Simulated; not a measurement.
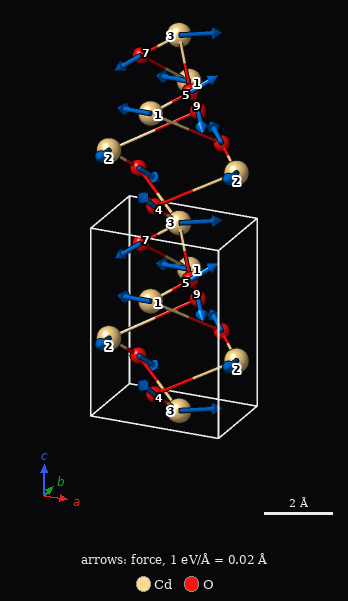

Starting geometry of solid CdO$_{2}$ (built on the quartz_154 type) (coarse preliminary run) with the computed forces as blue arrows. A ball-and-stick model of the cell of the calculation, repeated 1 × 1 × 2 with one cell outlined, seen slightly off an axis.

Case: quartz type (P3_221, No. 154).

Computed with DFT PBE, scalar-relativistic, plane waves, PAW.

Input file:
```yaml
crystal:
  lattice:
    - [5.1854884428, 0.0, 0.0]
    - [-2.5927442213, 4.4907647224, 0.0]
    - [0.0, 0.0, 5.7043378648]
  atoms:
    - { symbol: Cd, position: [0.4687, 0.0, 0.6666666667] }
    - { symbol: Cd, position: [0.0, 0.4687, 0.3333333333] }
    - { symbol: Cd, position: [0.5313, 0.5313, 0.0] }
    - { symbol: O, position: [0.4169, 0.2659, 0.1196] }
    - { symbol: O, position: [0.7341, 0.151, 0.7862666667] }
    - { symbol: O, position: [0.849, 0.5831, 0.4529333333] }
    - { symbol: O, position: [0.2659, 0.4169, 0.8804] }
    - { symbol: O, position: [0.151, 0.7341, 0.2137333333] }
    - { symbol: O, position: [0.5831, 0.849, 0.5470666667] }
basis:
  ecutwfc: 420
kpoints:
  mp_grid: { grid: [6, 6, 4] }
hamiltonian:
  xc: pbe
scf:
  occupations: { method: gaussian, width: 0.1 }
  lower_state_search: "off"
output:
  forces: true
  stress: true
  eigenvalues: true
relax:
  adjacent_minimum: "off"
  f_tol: 0.04
  max_steps: 70
  cell: { stress_tol: 0.4 }
```

Command:
```bash
dft run input.yaml --threads 1 --pin off --max-ram 2560MiB --backend cpu --events-out ev --progress --plain --runs-dir out
```

Question: Is this structure relaxed? If not, where do the atoms go?

Answer: It isn't relaxed: the largest force vector, on Cd atoms, is 69.74 eV/Å. The atoms end up moving mostly along the starting forces (cosine between the two patterns 0.89). Over 18 accepted moves (21 points after the start) the energy falls by 7480 meV per atom. Largest force component: 70 eV/Å at the start, 0.015 eV/Å at the end. Pressure: 175.58 GPa at the start and 0.03 GPa at the end. The line search rejected the trial step at point 17 of the run, counted from 0. The SCF was repeated twice at an unchanged geometry on a basis and grid sized afresh for the cell, which shifted the energy by 4.7 meV per atom at most. The largest moves relative to the cell, 0.80 Å, are those of O4, O5, O6, O7, O8 and O9. O6 goes along [−1 1 2]. By element the largest moves are O 0.80 Å, Cd 0.55 Å. The volume changes by −20.9 %, with a = b 5.185 → 4.664 Å (−10.1 %), c 5.704 → 5.575 Å (−2.3 %). Among the contacts that change: Cd1–O5 1.377 → 2.409 Å, Cd1–O4 3.476 → 2.484 Å, O4–O8 2.448 → 1.484 Å, Cd1–O6 3.089 → 2.349 Å. New near contacts form: Cd1–O4 (3.48 → 2.48 Å), Cd1–O6 (3.09 → 2.35 Å), Cd1–O7 (3.09 → 2.35 Å), Cd1–O8 (3.48 → 2.48 Å). Bond angles that change, for instance: O6–Cd2–O8 88.7° → 81.6°. The space group stays P3_221 (No. 154). The run took about 14 core-minutes on a shared host.
